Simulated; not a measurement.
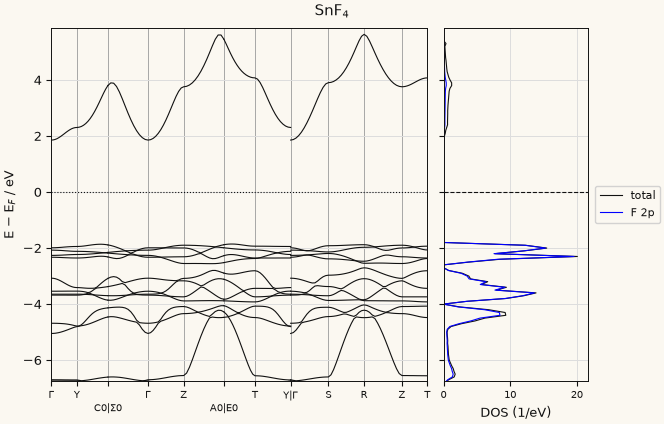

Band structure and density of states. Energies are counted from the Fermi level. The partial curves are projected on Löwdin-orthogonalised atomic shells.

Structure: SnF₄, space group Cmmm, 5 atoms in the cell.

Computed with an electronic-structure code: DFT PBE+D3(BJ), scalar-relativistic, plane waves, PAW, no spin polarisation, 6×6×6 k mesh, 420 eV cutoff.

### Read off the fundamental gap and say whether it is direct.

The material is gapped. The gap along this path is 3.71 eV and indirect, from the valence-band top between E0 and T to the conduction-band bottom at Γ; the smallest direct gap is 3.84 eV, at Γ.

### Which states form the top of the valence band?

By projected weight, the top eV of the valence band is F 2p almost alone.

The structure is an invented one, so it need not be a known or stable phase.

Run time: the PBE+D3(BJ) single point behind this (5 atoms in its input) took 2.2 min of wall time on one thread of Arm Neoverse N1, with a peak memory of 0.54 GiB. The host was shared, and the program was a development build.
